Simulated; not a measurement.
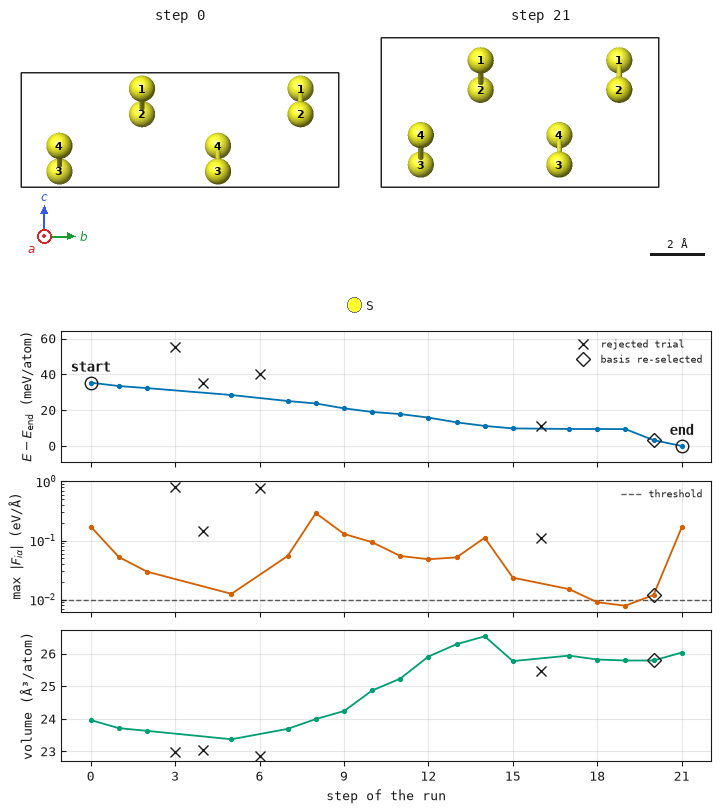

First and last geometry of a relaxation of a crystal of S (built on the black phosphorus_64 type), with the history of the run. Style: ball-and-stick. Shown: the conventional cell (2 times the calculation's cell), along the a axis. Lengths and directions refer to the drawn axes.

Case: black phosphorus type (Cmce, No. 64).

Level of theory: DFT PBEsol, scalar-relativistic, plane waves, PAW.

Input
```yaml
crystal:
  lattice:
    - [1.8603981412, -5.9739461685, 0.0]
    - [1.8603981412, 5.9739461685, 0.0]
    - [0.0, 0.0, 4.3124036051]
  atoms:
    - { symbol: S, position: [0.119747869, 0.880252131, 0.8619225537] }
    - { symbol: S, position: [0.619747869, 0.380252131, 0.6380774463] }
    - { symbol: S, position: [0.880252131, 0.119747869, 0.1380774463] }
    - { symbol: S, position: [0.380252131, 0.619747869, 0.3619225537] }
basis:
  ecutwfc: 420
kpoints:
  mp_grid: { grid: [14, 14, 12] }
hamiltonian:
  xc: pbesol
scf:
  occupations: { method: gaussian, width: 0.1 }
output:
  forces: true
  stress: true
  eigenvalues: true
relax:
  adjacent_minimum: "off"
  f_tol: 0.01
  max_steps: 80
  cell: { stress_tol: 0.05 }
```

Q: Did the run converge, and what did it change?

A: The run was cut off at its time limit before the relaxation converged, so the last structure is only a point on the way. After 16 accepted moves (21 points after the start) the energy has fallen by 35.4 meV per atom. Largest force component: 0.17 eV/Å at the start, 0.17 eV/Å at the end. Pressure: 0.13 GPa at the start and 0.38 GPa at the end. The line search rejected the trial steps at points 3, 4, 6, 16 of the run, counted from 0. At 1 point the geometry stayed and the basis and grid were re-selected for the new cell (energy shift of 6.2 meV per atom at most each time). The largest moves relative to the cell, 0.24 Å, are those of S1, S2, S3 and S4. S1 goes along [0 −2 −1]. The volume changes by +8.6 %, with a 3.721 → 3.539 Å (−4.9 %), b 11.948 → 10.444 Å (−12.6 %), c 4.312 → 5.635 Å (+30.7 %). Among the contacts that change: S1–S2 2.096 → 2.089 Å. Among the angles between lasting bonds that change: S2–S1–S2 125.2° → 115.8°. The space group stays Cmce (No. 64).

Time and hardware: the PBEsol cell relaxation behind this (4 atoms in its input) was stopped at its time limit after 13 min of wall time on one thread (processor not recorded). The program was a development build.
